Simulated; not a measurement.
C: geometry relaxation (part 2 of 2)

The same run, continued: C (P6₃/mmc, 4 atoms in the cell); DFT, PBE, paw_fr, spin-orbit coupling; cutoff 420 eV, 12×12×6 k-mesh, Gaussian smearing of 0.02 eV. The structure was built on a prototype by a generator; it need not be a known phase.

Geometry of the input (Å; fractional positions):
```
2.5221  0.0000  0.0000
-1.2610  2.1842  0.0000
0.0000  0.0000  4.1185
C  0.0000  0.0000  0.0000
C  0.0000  0.0000  0.3750
C  0.3333  0.6667  0.5000
C  0.3333  0.6667  0.8750
```

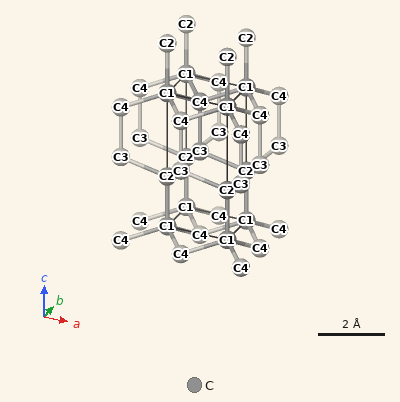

The geometry at step 3 of the log (ball-and-stick view of the cell of the calculation, seen slightly off an axis; neighbours outside the cell are drawn fainter; atoms are numbered from 1 in the order of the input).

### What the program printed, continued
```
relax step   5: F+E_penalty+E_count = -1003.13524763 eV  Δ(F+E_penalty+E_count) = -1.357e-3 eV  max|allowed force component| = 3.532e-3 eV/Å  Δτ_max = 0.0000 Å  P = +0.074 GPa  Ω = 22.833 Å³  stress off target by 3.24e-1 GPa  SCF on the basis re-selected at this cell (its energy is not comparable with the rows above)  (4 SCF iters)
basis re-selected at this cell: Δ(F+E_penalty+E_count) = -1.357e-3 eV, ΔP = +0.084 GPa vs the last step (what re-selecting the basis moved, of the pressure what is left beyond the Pulay correction that the steps carried, after the strain that the cell walked since its last selection, with what the two solves' SCF thresholds leave and, on support functions, any second-order correction that the steps lacked; it is no measure of the basis error at this ecutwfc). This SCF's stress stands 3.24e-1 GPa from its target on what of the cell is left free (relax.cell.stress_tol is 5.00e-2 GPa) and its largest allowed force component is 3.53e-3 eV/Å (relax.f_tol is 5.00e-3 eV/Å): not within both, so this SCF does not close the relaxation
Crystal: 4 atoms, lattice volume = 22.837 Å³
Projection manifold: j_resolved (fully-relativistic pseudo-atomic orbitals)
iter 1 solved again at ethr=6.76e-9 eV; its pass at ethr=3.10e-3 eV (dr2=1.08e-6 eV) is discarded
SCF iter   1: F=—  HF=-1003.135226 eV  |F-HF|=—  |Δ(HF+E_count)|=         —  Δρ=9.32e-5  dr2=1.13e-6  dr2_m=0.00e0 (ungated)  ethr=6.76e-9  |M|=0.00e0 ∫|m|=0.00e0 μB  |m|>n=0.0e0 m-floor=0.0e0 τ_xc=0.0e0  β_m=0.30  ⟨swp⟩=2.2  Hψ=4879  notcnv=0
preconditioner: auto → none  [insulator: Δε(μ)=3.350 eV  Ē_g=16.868 eV  σ=0.020 eV  W_gap=1.00  n_scr=2 (ndim 8)  ℏωp=31.1 eV  f_vac=0.000  D(μ)=0.00/eV (n_scr^D=0)  ε∞_Penn≈4.4]
SCF iter   2: F=—  HF=-1003.135226 eV  |F-HF|=—  |Δ(HF+E_count)|=   2.36e-7  Δρ=5.97e-5  dr2=4.31e-7  dr2_m=0.00e0 (ungated)  ethr=6.76e-9  |M|=0.00e0 ∫|m|=0.00e0 μB  |m|>n=0.0e0 m-floor=0.0e0 τ_xc=0.0e0  β_m=0.54  ⟨swp⟩=1.0  Hψ=912  notcnv=0
SCF iter   3: F=-1003.135226 eV  HF=-1003.135226 eV  |F-HF|=1.36e-9  |Δ(HF+E_count)|=   1.18e-7  Δρ=5.81e-6  dr2=2.24e-9  dr2_m=0.00e0 (ungated)  ethr=1.64e-9  |M|=0.00e0 ∫|m|=0.00e0 μB  |m|>n=0.0e0 m-floor=0.0e0 τ_xc=0.0e0  ⟨swp⟩=4.6  Hψ=3127  notcnv=0
SCF 6 converged in 3 iterations: F = -1003.135226 eV  dr2 = 2.24e-9
relax step   6: F+E_penalty+E_count = -1003.13522613 eV  Δ(F+E_penalty+E_count) = +2.150e-5 eV  max|allowed force component| = 1.879e-4 eV/Å  Δτ_max = 0.0000 Å  P = -0.002 GPa  Ω = 22.837 Å³  energy of the carried Pulay correction = -2.792e-5 eV  (3 SCF iters, dr2 threshold 2.63e-7 eV, accepted)
Projection manifold: j_resolved (fully-relativistic pseudo-atomic orbitals)
iter 1 solved again at ethr=1.77e-8 eV; its pass at ethr=3.10e-3 eV (dr2=2.83e-6 eV) is discarded
SCF iter   1: F=—  HF=-1003.135271 eV  |F-HF|=—  |Δ(HF+E_count)|=         —  Δρ=7.48e-6  dr2=3.09e-9  dr2_m=0.00e0 (ungated)  ethr=1.77e-8  |M|=0.00e0 ∫|m|=0.00e0 μB  |m|>n=0.0e0 m-floor=0.0e0 τ_xc=0.0e0  β_m=0.30  ⟨swp⟩=3.5  Hψ=7745  notcnv=0
SCF iter   2: F=—  HF=-1003.135271 eV  |F-HF|=—  |Δ(HF+E_count)|=   3.93e-7  Δρ=5.26e-6  dr2=1.50e-9  dr2_m=0.00e0 (ungated)  ethr=1.93e-11  |M|=0.00e0 ∫|m|=0.00e0 μB  |m|>n=0.0e0 m-floor=0.0e0 τ_xc=0.0e0  β_m=0.64  ⟨swp⟩=2.1  Hψ=1388  notcnv=0
SCF iter   3: F=-1003.135271 eV  HF=-1003.135271 eV  |F-HF|=3.30e-12  |Δ(HF+E_count)|=   1.05e-9  Δρ=2.72e-7  dr2=1.41e-11  dr2_m=0.00e0 (ungated)  ethr=1.00e-12  |M|=0.00e0 ∫|m|=0.00e0 μB  |m|>n=0.0e0 m-floor=0.0e0 τ_xc=0.0e0  ⟨swp⟩=3.2  Hψ=3589  notcnv=0
SCF 7 converged in 3 iterations: F = -1003.135271 eV  dr2 = 1.41e-11
relax step   7: F+E_penalty+E_count = -1003.13527150 eV  Δ(F+E_penalty+E_count) = -4.537e-5 eV  max|allowed force component| = 2.326e-4 eV/Å  Δτ_max = 0.0000 Å  P = -0.001 GPa  Ω = 22.837 Å³  stress off target by 5.56e-3 GPa  SCF on the basis re-selected at this cell (its energy is not comparable with the rows above)  (3 SCF iters)
```

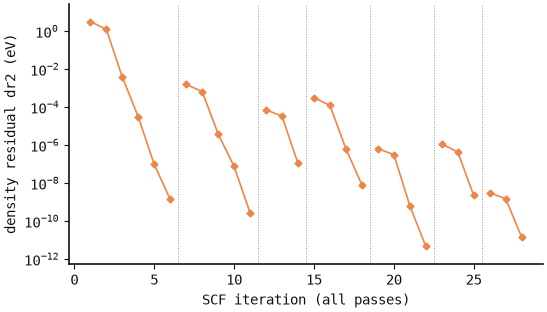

Convergence of the self-consistent field: density residual dr2 against the SCF iteration. The dotted lines part the SCF passes of the relaxation: geometry steps, rejected trials and re-solves on a re-selected basis. The 7 passes take 3 to 6 iterations each, 28 in all.

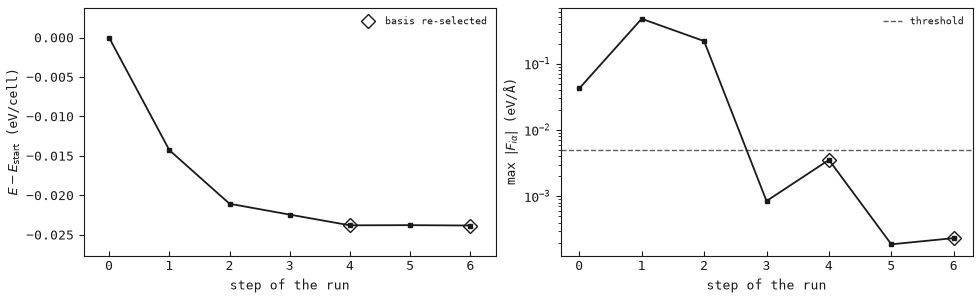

Progress of the relaxation, step by step (the first geometry is step 0 here and step 1 in the log).

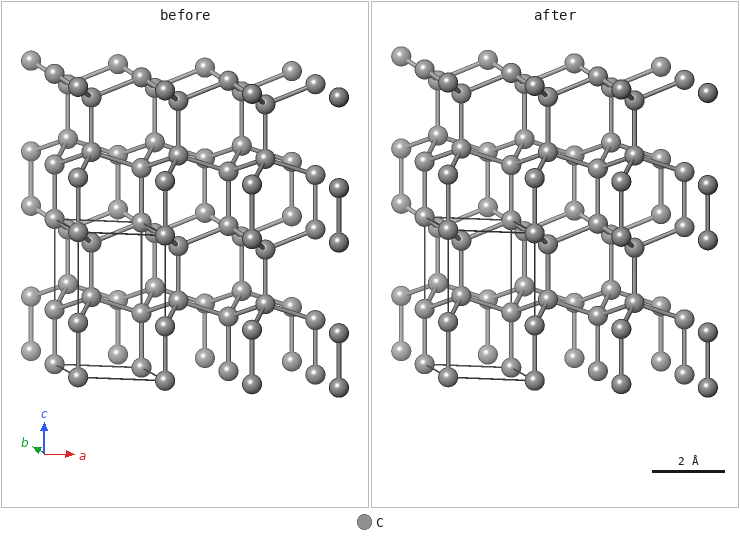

Before (left) and after (right) the relaxation, at one scale (ball-and-stick view of the cell of the calculation, repeated 3 × 2 × 2, seen slightly off an axis). The atoms keep their places relative to the cell (all moves are under 0.005 Å). Cell: a = b 2.522 → 2.512 Å (−0.4 %), c 4.119 → 4.180 Å (+1.5 %). Volume +0.7 %. Distances before and after: C1–C2 1.544 → 1.566 Å. The space group stays P6_3/mmc (No. 194). After 4 geometry steps the energy has fallen by 23.8 meV per cell of the calculation. The largest force component goes from 0.042 to 0.00023 eV/Å. The pressure goes from 3.20 to 0.00 GPa. The energy change given includes the shifts at the re-selections in mid-walk, which come without any move. A last SCF at the same geometry on a re-selected plane-wave basis shifts the energy by next to nothing (0.0 meV per cell of the calculation). (Atoms are counted from 1 in the order of the input.)

```
basis re-selected at this cell: Δ(F+E_penalty+E_count) = -4.537e-5 eV, ΔP = +0.001 GPa vs the last step (what re-selecting the basis moved, of the pressure what is left beyond the Pulay correction that the steps carried, after the strain that the cell walked since its last selection, with what the two solves' SCF thresholds leave and, on support functions, any second-order correction that the steps lacked; it is no measure of the basis error at this ecutwfc). This SCF's stress stands 5.56e-3 GPa from its target on what of the cell is left free (relax.cell.stress_tol is 5.00e-2 GPa) and its largest allowed force component is 2.33e-4 eV/Å (relax.f_tol is 5.00e-3 eV/Å): within both
SCF converged after 3 iterations
Magnetization: |M| = 0.0000 μB,  M = (+0.0000, +0.0000, +0.0000) μB
Absolute magnetization: 0.0000 μB (∫|m|)
  site 0: m = (+0.0000, +0.0000, +0.0000) μB, |m| = 0.0000 μB  (R = 0.64 Å)
  site 1: m = (+0.0000, +0.0000, +0.0000) μB, |m| = 0.0000 μB  (R = 0.64 Å)
  site 2: m = (+0.0000, +0.0000, +0.0000) μB, |m| = 0.0000 μB  (R = 0.64 Å)
  site 3: m = (+0.0000, +0.0000, +0.0000) μB, |m| = 0.0000 μB  (R = 0.64 Å)
Free energy (F): -1003.135271 eV
Harris-Foulkes:  -1003.135271 eV  (|F-HF|=3.30e-12)
Internal energy: -1003.135271 eV  (E = F + TS)
E sigma→0 (E₀):  -1003.135271 eV
Fermi energy:    15.161393 eV
--- Per-component energies (eV) ---
  E_band       = 68.188536
  E_kinetic    = 368.246768
  E_local      = -247.582673  (includes V_loc(G=0)·N_el)
  E_nonlocal   = 106.566660
  E_hartree    = 54.588054
  E_xc         = -194.679381
  E_vxc        = -241.675413  (∫ρ·V_xc dr)
  E_paw        = -396.803338  (= ΣΔE_a)
  E_vpaw       = -26.542998  (= ΣTr[D̂ρ^β])
  E_aug_tail   = 0.000034  (compensation charges beyond the density's cutoff)
  E_ewald      = -693.471395
  E_smearing   = -0.000000  (= −TS)
  E_closure    = 0.000000  (closes the sum)
  Σ components = -1003.135271   (vs F -1003.135271, Δ=0.00e0)
--- Forces (eV/Å), atoms counted from 1 ---
  atom   1  C      0.00000000    -0.00000000    -0.00023257
  atom   2  C      0.00000000    -0.00000000     0.00023257
  atom   3  C     -0.00000000     0.00000000    -0.00023257
  atom   4  C      0.00000000     0.00000000     0.00023257
  max |Σ_I F_I| component: 6.94e-18 eV/Å
--- Stress (GPa, compression-positive) ---
       -0.004397       0.000000       0.000000
        0.000000      -0.004397       0.000000
        0.000000       0.000000       0.005555
  P = ⅓ Tr σ = -0.0011 GPa (-0.011 kbar)
--- Band table (eV; the first three rows and the last of 76) ---
  k-point 0: bands = ["-8.2153", "-8.2153", "-2.6763", "-2.6763", "-0.1324", "-0.1324", "10.4110", "10.4110", "10.4190", "10.4190", "13.0098", "13.0098", "13.4775", "13.4775", "13.4866", "13.4866", "18.4489", "18.4489", "18.4563", "18.4563", "18.8176", "18.8176", "21.5192", "21.5192"]
  k-point 1: bands = ["-8.0284", "-8.0284", "-3.7705", "-3.7705", "1.2791", "1.2791", "10.5573", "10.5573", "10.5653", "10.5653", "11.8100", "11.8100", "13.1545", "13.1545", "13.1636", "13.1636", "18.8022", "18.8022", "18.8097", "18.8097", "19.4759", "19.4759", "21.4922", "21.4922"]
  k-point 2: bands = ["-7.4705", "-7.4705", "-5.2884", "-5.2884", "3.7311", "3.7311", "9.2981", "9.2981", "10.9820", "10.9820", "10.9901", "10.9901", "12.4284", "12.4284", "12.4371", "12.4371", "19.6525", "19.6525", "19.6601", "19.6601", "20.4621", "20.4621", "21.3790", "21.3790"]
  k-point 75: bands = ["-0.0750", "-0.0750", "-0.0741", "-0.0741", "1.0361", "1.0361", "1.0381", "1.0381", "4.0233", "4.0233", "4.0243", "4.0243", "9.2069", "9.2069", "9.2086", "9.2086", "20.8633", "20.8633", "20.8636", "20.8636", "22.5401", "22.5401", "22.5448", "22.5448"]
--- Relaxed structure (5 steps of the walk, 5 accepted, 2 SCFs on fresh bases) ---
  F+E_penalty+E_count = -1003.13527150 eV   max|allowed force component| = 2.326e-4 eV/Å   (the final SCF, on the basis selected at the relaxed cell)
  cell:  # Å, volume = 22.8367 Å³
    - [2.511564931248137, 1.1170627760836367e-37, 0.0]
    - [-1.2557824656240686, 2.175079033715004, 0.0]
    - [0.0, 0.0, 4.180360031511669]
  atoms:
    - { symbol: C, position: [3.238150502276384e-17, -2.3129646415289143e-17, 0.00023177708318693286] }
    - { symbol: C, position: [3.238150502276384e-17, -2.3129646415289143e-17, 0.374768222916813] }
    - { symbol: C, position: [0.33333333333333337, 0.6666666666666665, 0.5002317770831869] }
    - { symbol: C, position: [0.33333333333333337, 0.6666666666666665, 0.8747682229168129] }
```

### Trajectory as extended XYZ (Å, eV, eV/Å), 7 frames, from step=1 to step=7
```
4
Lattice="2.5221 0.0000 0.0000 -1.2610 2.1842 0.0000 0.0000 0.0000 4.1185" Properties=species:S:1:pos:R:3:forces:R:3 step=1 energy=-1003.11145 pressure_GPa=3.20
C     0.0000    0.0000    0.0000    0.0000   0.0000   0.0423
C     0.0000    0.0000    1.5444    0.0000   0.0000  -0.0423
C     0.0000    1.4561    2.0593    0.0000   0.0000   0.0423
C     0.0000    1.4561    3.6037    0.0000   0.0000  -0.0423
4
Lattice="2.5046 0.0000 0.0000 -1.2523 2.1691 0.0000 0.0000 0.0000 4.1920" Properties=species:S:1:pos:R:3:forces:R:3 step=2 energy=-1003.12571 pressure_GPa=0.91
C     0.0000    0.0000    0.0078    0.0000   0.0000  -0.4764
C     0.0000    0.0000    1.5642    0.0000   0.0000   0.4764
C     0.0000    1.4460    2.1038    0.0000   0.0000  -0.4764
C     0.0000    1.4460    3.6602    0.0000   0.0000   0.4764
4
Lattice="2.5114 0.0000 0.0000 -1.2557 2.1750 0.0000 0.0000 0.0000 4.1710" Properties=species:S:1:pos:R:3:forces:R:3 step=3 energy=-1003.13251 pressure_GPa=0.91
C     0.0000    0.0000    0.0040    0.0000   0.0000  -0.2193
C     0.0000    0.0000    1.5601    0.0000   0.0000   0.2193
C     0.0000    1.4500    2.0895    0.0000   0.0000  -0.2193
C     0.0000    1.4500    3.6455    0.0000   0.0000   0.2193
4
Lattice="2.5117 0.0000 0.0000 -1.2558 2.1752 0.0000 0.0000 0.0000 4.1793" Properties=species:S:1:pos:R:3:forces:R:3 step=4 energy=-1003.13389 pressure_GPa=-0.01
C     0.0000    0.0000    0.0010    0.0000   0.0000  -0.0008
C     0.0000    0.0000    1.5662    0.0000   0.0000   0.0008
C     0.0000    1.4501    2.0907    0.0000   0.0000  -0.0008
C     0.0000    1.4501    3.6559    0.0000   0.0000   0.0008
4
Lattice="2.5117 0.0000 0.0000 -1.2558 2.1752 0.0000 0.0000 0.0000 4.1793" Properties=species:S:1:pos:R:3:forces:R:3 step=5 energy=-1003.13525 pressure_GPa=0.07
C     0.0000    0.0000    0.0010    0.0000   0.0000  -0.0035
C     0.0000    0.0000    1.5662    0.0000   0.0000   0.0035
C     0.0000    1.4501    2.0907    0.0000   0.0000  -0.0035
C     0.0000    1.4501    3.6559    0.0000   0.0000   0.0035
4
Lattice="2.5116 0.0000 0.0000 -1.2558 2.1751 0.0000 0.0000 0.0000 4.1804" Properties=species:S:1:pos:R:3:forces:R:3 step=6 energy=-1003.13523 pressure_GPa=-0.00
C     0.0000    0.0000    0.0010    0.0000   0.0000  -0.0002
C     0.0000    0.0000    1.5667    0.0000   0.0000   0.0002
C     0.0000    1.4501    2.0911    0.0000   0.0000  -0.0002
C     0.0000    1.4501    3.6568    0.0000   0.0000   0.0002
4
Lattice="2.5116 0.0000 0.0000 -1.2558 2.1751 0.0000 0.0000 0.0000 4.1804" Properties=species:S:1:pos:R:3:forces:R:3 step=7 energy=-1003.13527 pressure_GPa=-0.00
C     0.0000    0.0000    0.0010    0.0000   0.0000  -0.0002
C     0.0000    0.0000    1.5667    0.0000   0.0000   0.0002
C     0.0000    1.4501    2.0911    0.0000   0.0000  -0.0002
C     0.0000    1.4501    3.6568    0.0000   0.0000   0.0002
```

Run time: a run of the calculation behind this (4 atoms in its input) needed 25 s of wall time on one thread of Intel Xeon 6975P-C (Granite Rapids), with a peak memory of 0.47 GiB. Launch command: `dft run input.yaml --threads 1 --pin off --max-ram 2560MiB --backend cpu --events-out ev --progress --plain --runs-dir out`. The host was shared, so the time is rough. The program was a development build.
